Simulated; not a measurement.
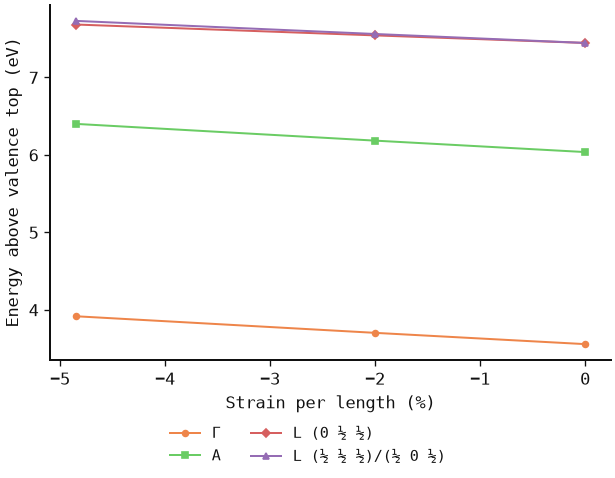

Lowest conduction level at each named k point, counted from the valence-band top at Γ.

System: wurtzite MgO, space group P6_3mc (No. 186), 4 atoms in the cell, relaxed with r2SCAN; unstrained, a = 3.288 Å, c = 5.034 Å (hexagonal axes). The cell is strained along x with the other two lengths held, and the atoms are relaxed again with r2SCAN. Points keep the names of the unstrained cell; those that the strain makes unlike carry their reduced coordinates. Level of theory: PBE, built-in PAW set, no spin polarisation, no spin-orbit coupling, 12×12×6 k mesh, 420 eV cutoff.

How does the strain split the L points of the conduction band?

Unstrained, the L points are equivalent. At −4.85 % the lowest conduction level is 7.68 eV at L (0 ½ ½) and 7.73 eV at L (½ ½ ½)/(½ 0 ½) above the valence top, a splitting of 0.05 eV, or 10 meV for each 1 % of strain on average.

Which of these conduction levels is lowest, and does that change?

The lowest is the one at Γ, over the whole range, so among these points the gap stays direct.

The values:
```csv
strain,Γ (eV),A (eV),L (0 ½ ½) (eV),L (½ ½ ½)/(½ 0 ½) (eV)
−4.85 %,3.92,6.40,7.68,7.73
−2 %,3.70,6.18,7.54,7.56
0 %,3.56,6.04,7.45,7.45
```

LDA, GGA and most meta-GGA functionals understate gaps. The usual form of MgO is rocksalt.

Time and hardware: 3 timed runs behind this (PBE single point; inputs of 4 atoms) took 2.2 to 4.8 s of wall time each, on 4 threads of Arm Neoverse V1 (where recorded). Launch command of the longest: `dft run input.yaml --threads 4 --pin off --max-ram 4608MiB --backend cpu --events-out ev --progress --plain --runs-dir out`. Some hosts were shared, and the program was a development build.
